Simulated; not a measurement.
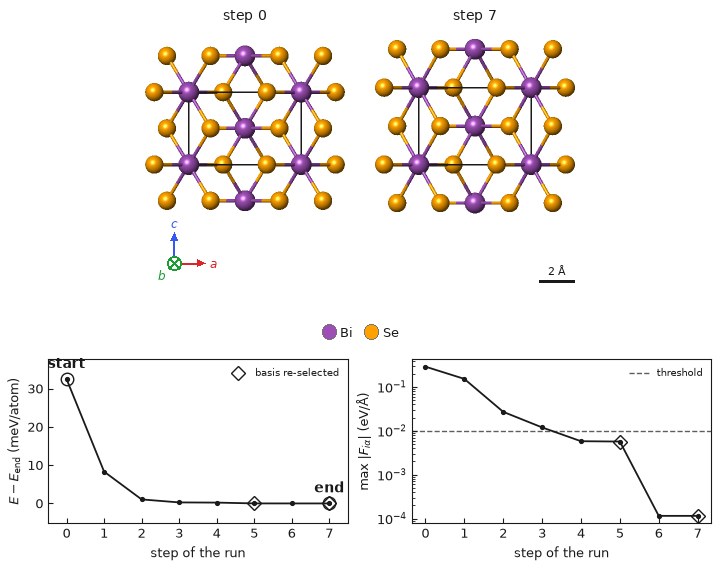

First and last geometry of a relaxation of a crystal of BiSe₂ (built on the rutile_136 type), with the history of the run. Style: ball-and-stick. Shown: the cell of the calculation, along the b axis.

Case: rutile type (P4_2/mnm, No. 136).

Level of theory: DFT r2SCAN, scalar-relativistic, plane waves, PAW. (plane-wave cutoff 500 eV; k-point mesh 6 × 6 × 10; occupations gaussian; smearing width 0.1 eV; no spin polarisation; cell and atoms relaxed; force threshold 0.01 eV/Å; at most 80 steps)

Question: Read the history and describe the run.

Answer: It converged. After 5 accepted moves (7 points after the start) the energy has fallen by 32.5 meV per atom. Largest force component: 0.29 eV/Å at the start, 0.00012 eV/Å at the end. The pressure goes from 3.96 to 0.00 GPa. At 2 points the geometry stayed and the basis and grid were re-selected for the new cell (energy shift of 0.2 meV per atom at most each time). The largest moves relative to the cell, 0.016 Å, are those of Se atoms. Bi stays in place. The volume changes by +6.2 %, with a = b unchanged at 6.533 Å, c 4.208 → 4.469 Å (+6.2 %). Near-neighbour distances that change, for instance: Bi–Se 2.764 → 2.854 Å, Bi–Se 2.827 → 2.843 Å. Among the angles between lasting bonds that change: Se–Bi–Se 99.1° → 103.0°, Bi–Se–Bi 99.1° → 103.0°, Se–Bi–Se 80.9° → 77.0°. The space group stays P4_2/mnm (No. 136).

```
step  E − E(0), meV/atom  largest force component, eV/Å  pressure, GPa  volume, Å³/atom                      note
   0                0.00                         0.2901           3.96           29.935                          
   1              -24.19                         0.1526          -1.38           32.853                          
   2              -31.45                         0.0271          -0.29           32.052                          
   3              -32.24                         0.0119           0.03           31.797                          
   4              -32.29                         0.0058           0.01           31.787                          
   5              -32.50                         0.0057           0.01           31.787  same geometry, new basis
   6              -32.51                         0.0001           0.00           31.790                          
   7              -32.51                         0.0001           0.00           31.790  same geometry, new basis
```

Run time: the r2SCAN cell relaxation behind this (6 atoms in its input) took 11 min (wall time) on one thread of Intel Xeon Platinum 8259CL (Skylake/Cascade Lake), with a peak memory of 1.2 GiB. Command: `dft run input.yaml --threads 1 --pin off --max-ram 2560MiB --backend cpu --events-out ev --progress --plain --runs-dir out`. The host was shared, so the time is rough. The program was a development build.
